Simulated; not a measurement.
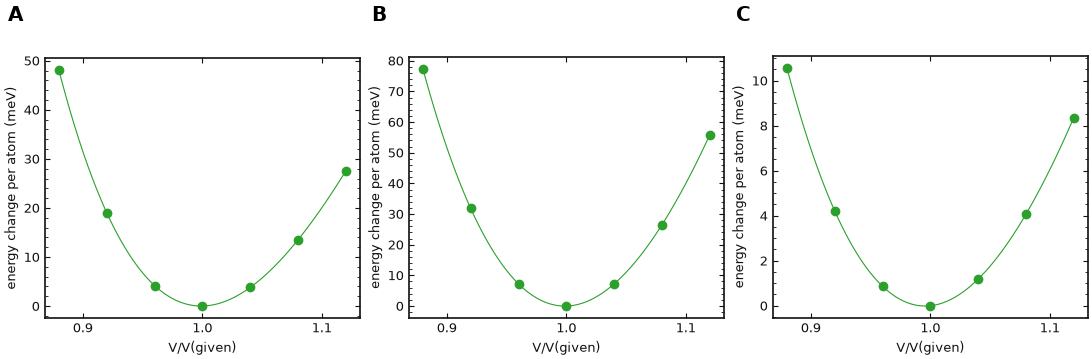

Each panel shows the energy change per atom against V/V(given) for one of these solids: B, Fd-3m (No. 227), 8.4 Å³/atom; Cd, P6_3/mmc (No. 194), 23.9 Å³/atom; K, Pm-3m (No. 221), 85.7 Å³/atom.

How it was computed, with an electronic-structure code: plane-wave DFT, scalar-relativistic PAW made under PBE with cores redone for the functional, no dispersion; the given relaxed cell is scaled uniformly, energy at zero smearing counts from the unscaled cell, pressure at the given Fermi-Dirac smearing is positive in compression. Level: revPBE, no spin polarisation.

Which panel belongs to which solid?

Answer. A is Cd (energy change per atom from 0.00 meV to 48.05 meV, V0 23.87 Å³/atom, B0 33.3 GPa); B is B (energy change per atom from 0.00 meV to 77.31 meV, V0 8.429 Å³/atom, B0 172 GPa); C is K (energy change per atom from 0.00 meV to 10.57 meV, V0 85.3 Å³/atom, B0 2.43 GPa).

Time and hardware: 21 timed runs behind this (revPBE equation of state) needed 0.6 to 9.8 s of wall time each (median 0.91 s), on 2 threads of Arm Neoverse V1 (where recorded). Some hosts were shared, so the times are rough. The program was a development build.
